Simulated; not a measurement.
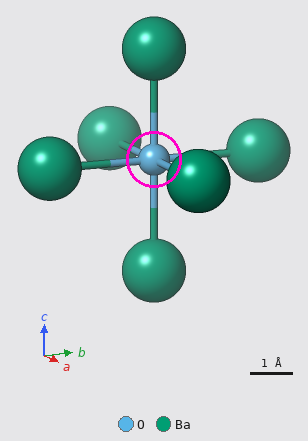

Perfect BaO. Style: ball-and-stick. Shown: the atoms within 3.8 Å of one point, slightly off an axis.

Level of theory: DFT, PBEsol, PAW, plane waves. Settings: plane-wave cutoff 420 eV; k-point mesh 1 × 1 × 1; mesh shifted by (0.25, 0.25, 0.25); no spin polarisation. Fermi-Dirac smearing of 0.01 eV. A uniform background neutralises the charged cell. The axes drawn are those of the host's conventional cell.

An oxygen atom is taken out (a vacancy) at the ringed place, in charge state +2. The supercell has 64 sites, and the atoms are relaxed at the host's cell.

Q: How do the neighbours respond?

A: Around the empty O site the host had 6 Ba at 2.75 Å; after relaxation the nearest atoms are 6 Ba at 2.95 to 2.96 Å. Of the host's atoms, a barium atom moves furthest from its site, by 0.21 Å.

The relaxed defect, seen from the same direction:

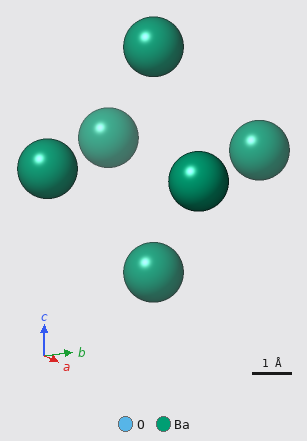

Limits of the set-up: the cell is charged, on a uniform background, and energies carry no finite-size correction.

A run of the PBEsol relaxation behind this (63 atoms in its input) took 6.6 s of wall time on one NVIDIA GB300 GPU, with 8 threads of Arm Neoverse V2. The machine was shared with other jobs. The program was a development build.
